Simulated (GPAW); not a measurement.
# HfN (Pm-3m) in GPAW: convergence with convergence criteria

Aim: find how far convergence criteria must go before the results for HfN settle, at PBE. This setting moves, with any that are tied to it; all else stays.

Program: GPAW 26.7.0. These are calculated values, not measurements. Logs are shortened: lines on timing, memory, paths and dates and some standing lists are left out, and cuts for length are marked. The log counts tension as positive stress, the text compression.

### 1 Starting point

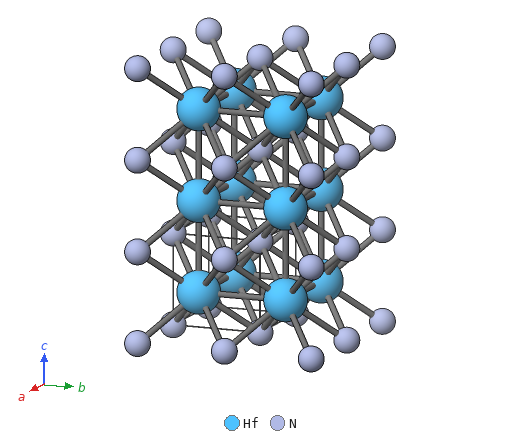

The structure, seen slightly off an axis (hafnium blue, nitrogen light blue).

The cell was built by a generator and needn't be a form met in nature.

### 2 With convergence criteria density=0.001 energy=0.01 eigenstates=0.0001

File run.py:

```python
from ase.dft.bandgap import bandgap
from ase.io import read, write
from ase.units import GPa
from gpaw import GPAW, PW

atoms = read('HfN.xyz')

calc = GPAW(mode=PW(800),
            xc='PBE',
            kpts={'size': (9, 9, 9), 'gamma': True},
            occupations={'name': 'fermi-dirac', 'width': 0.05},
            nbands=19,
            convergence={'density': 0.001, 'energy': 0.01, 'eigenstates': 0.0001},
            maxiter=100,
            txt='gpaw.txt')
atoms.calc = calc
energy = atoms.get_potential_energy()
forces = atoms.get_forces()
stress = atoms.get_stress()
calc.write('gs.gpw')
write('result.traj', atoms)
print(f'Energy: {energy:.6f} eV')
print('Forces (eV/A):')
print(forces.round(4))
print('Stress (GPa):', (stress / GPa).round(3))
print('Fermi level:', round(calc.get_fermi_level(), 4), 'eV')
print(f'Gap: {bandgap(calc)[0]:.4f} eV, direct: {bandgap(calc, direct=True)[0]:.4f} eV')
```

File HfN.xyz:

```xyz
2
Lattice="2.8250300000 0.0000000000 0.0000000000 0.0000000000 2.8250300000 0.0000000000 0.0000000000 0.0000000000 2.8250300000" Properties=species:S:1:pos:R:3 pbc="T T T"
Hf     1.4125150000      1.4125150000      1.4125150000
N      0.0000000000      0.0000000000      0.0000000000
```

Potentials or basis: GPAW PAW data sets (gpaw-data 1.2.1), pw.

Started as:

```bash
$ OMP_NUM_THREADS=1 python run.py
```

gpaw.txt:

```text
__  _  _
 | _ |_)|_||  |
 |__||  | ||/\| - 26.7.0

Input parameters:
  mode=PW(ecut=800.0),
  convergence={'density': 0.001, 'energy': 0.01, 'eigenstates': 0.0001},
  kpts=MonkhorstPack(size=(9, 9, 9), gamma=True),
  maxiter=100,
  nbands=19,
  occupations=Occupations(name='fermi-dirac', width=0.05),
  xc=XC(name='PBE')

Diagonalizing LCAO Hamiltonian
Converting LCAO to pw mode
   .------.
  /|      |
 * |      |
 | .-Hf---.
 |/      /
 N------*

Atoms  # Å, Bohr magnetons
|   | symbol |        x |        y |        z |    initial magnetic moments |
|---|--------|----------|----------|----------|-----------------------------|
| 0 |     Hf | 1.412515 | 1.412515 | 1.412515 | ( 0.0000,  0.0000,  0.0000) |
| 1 |      N | 0.000000 | 0.000000 | 0.000000 | ( 0.0000,  0.0000,  0.0000) |

Unit cell  # Å
| periodic |        x |        y |        z |  lengths |    angles |
|----------|----------|----------|----------|----------|-----------|
|      yes | 2.825030 | 0.000000 | 0.000000 | 2.825030 | 90.000000 |
|      yes | 0.000000 | 2.825030 | 0.000000 | 2.825030 | 90.000000 |
|      yes | 0.000000 | 0.000000 | 2.825030 | 2.825030 | 90.000000 |

Number of symmetries: 48
Symmetry operations  # r_c * U_cc + t_c -> r_c
|    | kind |            matrix            |
|----|------|------------------------------|
|  0 |  E   |  1, 0, 0,  0, 1, 0,  0, 0, 1 |
|  1 |  σ   |  1, 0, 0,  0, 1, 0,  0, 0,-1 |
|  2 |  σ   |  1, 0, 0,  0, 0, 1,  0, 1, 0 |
|  3 |  C4  |  1, 0, 0,  0, 0, 1,  0,-1, 0 |
|  4 |  C4  |  1, 0, 0,  0, 0,-1,  0, 1, 0 |
|  5 |  σ   |  1, 0, 0,  0, 0,-1,  0,-1, 0 |
|  6 |  σ   |  1, 0, 0,  0,-1, 0,  0, 0, 1 |
|  7 |  C2  |  1, 0, 0,  0,-1, 0,  0, 0,-1 |
|  8 |  σ   |  0, 1, 0,  1, 0, 0,  0, 0, 1 |
|  9 |  C2  |  0, 1, 0,  1, 0, 0,  0, 0,-1 |
| 10 |  C3  |  0, 1, 0,  0, 0, 1,  1, 0, 0 |
| 11 |  S6  |  0, 1, 0,  0, 0, 1, -1, 0, 0 |
| 12 |  S6  |  0, 1, 0,  0, 0,-1,  1, 0, 0 |
| 13 |  C3  |  0, 1, 0,  0, 0,-1, -1, 0, 0 |
| 14 |  C4  |  0, 1, 0, -1, 0, 0,  0, 0, 1 |
| 15 |  S4  |  0, 1, 0, -1, 0, 0,  0, 0,-1 |
| 16 |  C3  |  0, 0, 1,  1, 0, 0,  0, 1, 0 |
| 17 |  S6  |  0, 0, 1,  1, 0, 0,  0,-1, 0 |
| 18 |  σ   |  0, 0, 1,  0, 1, 0,  1, 0, 0 |
| 19 |  C4  |  0, 0, 1,  0, 1, 0, -1, 0, 0 |
| 20 |  C2  |  0, 0, 1,  0,-1, 0,  1, 0, 0 |
| 21 |  S4  |  0, 0, 1,  0,-1, 0, -1, 0, 0 |
| 22 |  S6  |  0, 0, 1, -1, 0, 0,  0, 1, 0 |
| 23 |  C3  |  0, 0, 1, -1, 0, 0,  0,-1, 0 |
| 24 |  S6  |  0, 0,-1,  1, 0, 0,  0, 1, 0 |
| 25 |  C3  |  0, 0,-1,  1, 0, 0,  0,-1, 0 |
| 26 |  C4  |  0, 0,-1,  0, 1, 0,  1, 0, 0 |
| 27 |  σ   |  0, 0,-1,  0, 1, 0, -1, 0, 0 |
| 28 |  S4  |  0, 0,-1,  0,-1, 0,  1, 0, 0 |
| 29 |  C2  |  0, 0,-1,  0,-1, 0, -1, 0, 0 |
| 30 |  C3  |  0, 0,-1, -1, 0, 0,  0, 1, 0 |
| 31 |  S6  |  0, 0,-1, -1, 0, 0,  0,-1, 0 |
| 32 |  C4  |  0,-1, 0,  1, 0, 0,  0, 0, 1 |
| 33 |  S4  |  0,-1, 0,  1, 0, 0,  0, 0,-1 |
| 34 |  S6  |  0,-1, 0,  0, 0, 1,  1, 0, 0 |
| 35 |  C3  |  0,-1, 0,  0, 0, 1, -1, 0, 0 |
| 36 |  C3  |  0,-1, 0,  0, 0,-1,  1, 0, 0 |
| 37 |  S6  |  0,-1, 0,  0, 0,-1, -1, 0, 0 |
| 38 |  σ   |  0,-1, 0, -1, 0, 0,  0, 0, 1 |
| 39 |  C2  |  0,-1, 0, -1, 0, 0,  0, 0,-1 |
| 40 |  σ   | -1, 0, 0,  0, 1, 0,  0, 0, 1 |
| 41 |  C2  | -1, 0, 0,  0, 1, 0,  0, 0,-1 |
| 42 |  C2  | -1, 0, 0,  0, 0, 1,  0, 1, 0 |
| 43 |  S4  | -1, 0, 0,  0, 0, 1,  0,-1, 0 |
| 44 |  S4  | -1, 0, 0,  0, 0,-1,  0, 1, 0 |
| 45 |  C2  | -1, 0, 0,  0, 0,-1,  0,-1, 0 |
| 46 |  C2  | -1, 0, 0,  0,-1, 0,  0, 0, 1 |
| 47 |  i   | -1, 0, 0,  0,-1, 0,  0, 0,-1 |

BZ-sampling:
  Number of BZ points: 729
  Number of IBZ points: 35

  Monkhorst-Pack size: [9, 9, 9]
  Monkhorst-Pack shift: [0, 0, 0]

K-points  # in reciprocal-cell coordinates
|     |                                coordinates |     weight |
|-----|--------------------------------------------|------------|
|   0 | (  0.00000000,   0.00000000,   0.00000000) | 0.00137174 |
|   1 | (  0.11111111,   0.00000000,   0.00000000) | 0.00823045 |
|   2 | (  0.11111111,   0.11111111,   0.00000000) | 0.01646091 |
|   3 | (  0.11111111,   0.11111111,   0.11111111) | 0.01097394 |
|   4 | (  0.22222222,   0.00000000,   0.00000000) | 0.00823045 |
|   5 | (  0.22222222,   0.11111111,   0.00000000) | 0.03292181 |
|   6 | (  0.22222222,   0.11111111,   0.11111111) | 0.03292181 |
|   7 | (  0.22222222,   0.22222222,   0.00000000) | 0.01646091 |
|   8 | (  0.22222222,   0.22222222,   0.11111111) | 0.03292181 |
|   9 | (  0.22222222,   0.22222222,   0.22222222) | 0.01097394 |
| ... |                                            |            |
|  34 | (  0.44444444,   0.44444444,   0.44444444) | 0.01097394 |

Plane wave coefficients: 1189
Cutoff: 800.0 eV

Spin-components: 1 (collinear spins)
Bands:           19
Projectors:      11
Spin-degeneracy: 2
Datatype:        complex128

Parallelization:
  kpt:    1
  domain: 1
  band:   1

Density:
  Valence electrons: 17.0
  Components: 1
  Grid points: [20 20 20]
  Charge: 0.0  # |e|

Potential:
  Grid points: [20 20 20]

species:
  Hf:
    name:    Hafnium
    Z:       72.0
    valence: 12
    core:    60
    charge:  0.0  # [|e|]
    compensation charges:
      type: gauss
      rc: 0.41  # [Å]
      lmax: 2
    cutoffs:
      filter: 2.36  # [Å]
      core: 4.02  # [Å]
    projectors
    | kind |    occ | energy [eV] | rcut [Å] |
    |------|--------|-------------|----------|
    |   5s |  2.000 |     -66.831 |    1.397 |
    |   6s |  2.000 |      -5.097 |    1.397 |
    |   5p |  6.000 |     -35.599 |    1.307 |
    |   6p |  0.000 |      -1.401 |    1.307 |
    |   5d |  2.000 |      -2.699 |    1.334 |
    |    d |        |      24.513 |    1.334 |

    Using partial waves for Hf as LCAO basis

  N:
    name:    Nitrogen
    Z:       7.0
    valence: 5
    core:    2
    charge:  0.0  # [|e|]
    compensation charges:
      type: gauss
      rc: 0.18  # [Å]
      lmax: 2
    cutoffs:
      filter: 1.11  # [Å]
      core: 0.96  # [Å]
    projectors
    | kind |    occ | energy [eV] | rcut [Å] |
    |------|--------|-------------|----------|
    |   2s |  2.000 |     -18.583 |    0.603 |
    |   2p |  3.000 |      -7.089 |    0.529 |
    |    s |        |       8.629 |    0.603 |
    |    p |        |      20.123 |    0.529 |
    |    d |        |       0.000 |    0.577 |

    Using partial waves for N as LCAO basis

Reference energy: -411367.836780  # eV

eigensolver:
  PPCG
  Converge bands: occupied
  niter=2

density mixing:
  MSR1-Mixer
  Pratt-step length: 0.05
  Maximum mixing coefficient: 0.75
  Old densities: 10
  SVD Regularization: 0.005
  Good broyden scale: 1.0
  Trust region scale: 1.0
  Backstep threshold: 4.0
  History deletion threshold: 6.0
  Fourier metric: weight=20.0, sigma=0.015

occupation numbers:
  Fermi-Dirac:
    width: 0.0500  # eV

poisson solver:
  ecut: 6400.0  # eV

xc functional:
  name: PBE with 2 nearest neighbor stencil

convergence criteria:
- Maximum integral of absolute [dens]ity change: 0.001 electrons / valence electron
- Maximum [total energy] change in last 3 cyles: 0.01 eV / valence electron
- Maximum integral of absolute [eigenst]ate change: 0.0001 eV^2 / valence electron
maximum number of iterations: 100

SCF iterations
|iter     | |      energy | eigst |  dens |
|---------|-|-------------|-------|-------|
|iter:   1| |  -18.776605 | -0.20 |       |
|iter:   2| |  -18.313244 | -2.48 | -0.95 |
|iter:   3| |  -17.308892 | -1.62 | -1.02 |
|iter:   4| |  -17.316373 | -3.03 | -1.66 |
|iter:   5| |  -17.328772c| -3.08 | -1.86 |
|iter:   6| |  -17.328367c| -4.53c| -2.65 |
|iter:   7| |  -17.328241c| -4.44c| -2.98 |
|iter:   8| |  -17.328248c| -5.36c| -3.92c|

Converged in 8 steps
Energy contributions relative to reference atoms: (reference = -411367.836780)

Energy contributions:
  Kinetic:          16.757266
  Coulomb:         -15.600186
  Zero:             -0.287429
  External:          0.000000
  Xc:              -18.192412
  Entropy:          -0.010974
  Spinorbit:         0.000000
  ----------------------------
  Free energy:     -17.333735
  Extrapolated:    -17.328248

dipole moment: (-7.019560, -7.019560, -7.019560)  # |e|*Ang

Fermi level: 13.095
Eigenvalues  # (at kpt = [0.000, 0.000, 0.000])
| band index |      eig [eV] | occ [0-2] |
|------------|---------------|-----------|
|          0 |       -48.818 |     2.000 |
|        ... |               |           |
|          2 |       -17.184 |     2.000 |
|          3 |       -17.184 |     2.000 |
|          4 |        -3.036 |     2.000 |
|          5 |        10.662 |     2.000 |
|          6 |        10.662 |     2.000 |
|          7 |        11.989 |     2.000 |
[... 9 lines left out ...]
|         17 |        34.938 |     0.000 |
|         18 |        34.938 |     0.000 |

No gap
No difference between direct/indirect transitions

Forces  # eV/Ang
|        x |        y |        z |
|----------|----------|----------|
| -0.00000 | -0.00000 | -0.00000 |  # Hf   0
| -0.00000 |  0.00000 |  0.00000 |  # N    1

Stress tensor  # eV/Ang^3
|        x |        y |        z |
|----------|----------|----------|
| 0.003251 | 0.000000 | 0.000000 |
| 0.000000 | 0.003251 | 0.000000 |
| 0.000000 | 0.000000 | 0.003251 |

# Writing to gs.gpw (mode='')
```

stdout:

```text
Energy: -17.328248 eV
Forces (eV/A):
[[-0. -0. -0.]
 [-0.  0.  0.]]
Stress (GPa): [0.521 0.521 0.521 0.    0.    0.   ]
Fermi level: 13.095 eV
Gap: 0.0000 eV, direct: 0.0000 eV
```

Run time: 18 s. Hardware: 1 thread of Arm Neoverse N1, shared host; peak memory 0.15 GiB.

What came out:

- Free energy: -17.3337 eV
- Pressure: -0.5 GPa
- Band gap on the k mesh: none (metal or under the smearing width)

### 3 With convergence criteria default

run.py: that of step 2 with these lines changed.

```diff
@@ -12,3 +12,2 @@
             nbands=19,
-            convergence={'density': 0.001, 'energy': 0.01, 'eigenstates': 0.0001},
             maxiter=100,
```

HfN.xyz is that of step 2.

Potentials or basis: GPAW PAW data sets (gpaw-data 1.2.1), pw.

Started as:

```bash
$ OMP_NUM_THREADS=1 python run.py
```

Wall time 21 s (1 thread of Arm Neoverse N1, shared host); peak memory 0.15 GiB.

Results (log left out):

* Free energy: -17.3337 eV
* Pressure: -0.5 GPa
* Band gap on the k mesh: none (metal or under the smearing width)

### 4 With convergence criteria density=1e-05 energy=1e-05

run.py: that of step 3 with these lines changed.

```diff
@@ -12,2 +12,3 @@
             nbands=19,
+            convergence={'density': 1e-05, 'energy': 1e-05},
             maxiter=100,
```

HfN.xyz is that of step 3.

Started as:

```bash
$ OMP_NUM_THREADS=1 python run.py
```

Wall time 22 s (1 thread of Arm Neoverse N1, shared host); peak memory 0.15 GiB.

Results (log left out):

| Property | Result |
| --- | --- |
| Free energy | -17.3337 eV |
| Pressure | -0.5 GPa |
| Band gap on the k mesh | none (metal or under the smearing width) |

### 5 With convergence criteria density=1e-05 forces=0.0001

run.py: that of step 4 with these lines changed.

```diff
@@ -12,3 +12,3 @@
             nbands=19,
-            convergence={'density': 1e-05, 'energy': 1e-05},
+            convergence={'density': 1e-05, 'forces': 0.0001},
             maxiter=100,
```

HfN.xyz is that of step 4.

Started as:

```bash
$ OMP_NUM_THREADS=1 python run.py
```

It took 22 s on 1 thread of Arm Neoverse N1, shared host; peak memory 0.15 GiB.

The run converged. Its results:

```
Free energy            : -17.3337 eV
Pressure               : -0.5 GPa
Band gap on the k mesh : none (metal or under the smearing width)
```

### 6 With convergence criteria density=1e-06 energy=1e-06 eigenstates=1e-10

run.py: that of step 5 with these lines changed.

```diff
@@ -12,3 +12,3 @@
             nbands=19,
-            convergence={'density': 1e-05, 'forces': 0.0001},
+            convergence={'density': 1e-06, 'energy': 1e-06, 'eigenstates': 1e-10},
             maxiter=100,
```

HfN.xyz is that of step 5.

Potentials or basis: GPAW PAW data sets (gpaw-data 1.2.1), pw.

Started as:

```bash
$ OMP_NUM_THREADS=1 python run.py
```

Wall time 25 s (1 thread of Arm Neoverse N1, shared host); peak memory 0.15 GiB.

The run converged. Its results:

```yaml
Free_energy: -17.3337 eV
Pressure: -0.5 GPa
Band_gap_on_the_k_mesh: none (metal or under the smearing width)
```

### 7 Result

```
                        convergence criteria  energy less the tightest run, at zero smearing (meV/atom)  SCF cycles  CPU time (s)  peak memory (GiB)
density=0.001 energy=0.01 eigenstates=0.0001                                                       0.00           8            18               0.15
                                     default                                                       0.00           9            21               0.15
                  density=1e-05 energy=1e-05                                                       0.00          10            22               0.15
                 density=1e-05 forces=0.0001                                                       0.00          11            22               0.15
density=1e-06 energy=1e-06 eigenstates=1e-10                                                       0.00          12            25               0.15
```

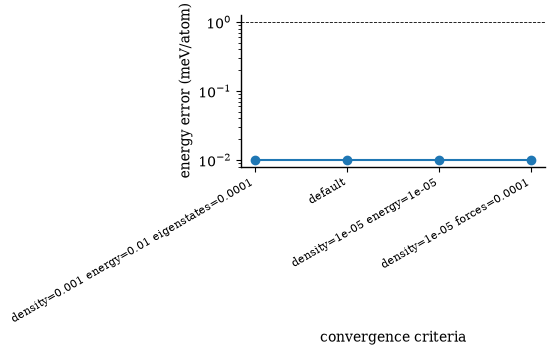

Size of the energy error against the tightest run, which is left out; errors under 0.01 meV/atom are drawn at 0.01, and the dashed line marks 1 meV/atom.

Against the tightest run, the energy stays within 1 meV/atom from density=0.001 energy=0.01 eigenstates=0.0001 on. The tightest run that finished is the yardstick and may itself not be fully converged.
